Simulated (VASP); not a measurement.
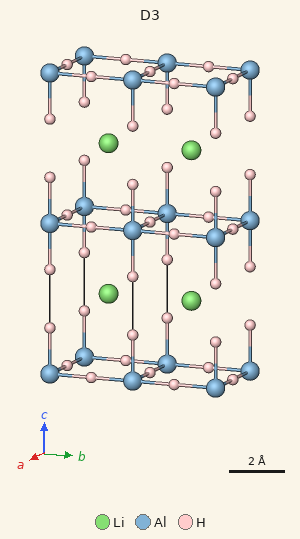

Crystalline LiAlH$_{4}$ (a generated structure, set up in P4/mmm), relaxed (cell and atoms) with several dispersion corrections. The picture shows the result with D3. A ball-and-stick model of the cell of the calculation, repeated 1 × 2 × 2 with one cell outlined, seen slightly off an axis.

Computed with VASP 6.6.1: RPBE, VASP PAW PBE potentials, recommended. Set-up: plane-wave cutoff 600 eV; k-point mesh 6 × 6 × 4; occupations fermi-dirac; smearing width 0.05 eV; no spin polarisation.

```tsv
dispersion correction	volume (Å³/atom)	a (Å)	c (Å)
D4	?	?	?
D3	10.219	3.295	5.647
none	10.870	3.347	5.824
D3(BJ)	8.871	3.155	5.347
```

Fill in the missing row.

With D4 the volume falls between D3(BJ) (8.871) and D3 (10.219). The calculation gives 10.195 Å³/atom (a = 3.278 Å, c = 5.694 Å). In order of volume: D3(BJ) < D4 < D3 < none; the spread is 22.5 %.

Run times: 4 timed runs behind this (inputs of 6 atoms) took 2.3 to 3.4 min of wall time each, on one MPI rank of Intel Xeon Platinum 8175M (Skylake/Cascade Lake). The hosts were shared with other jobs.
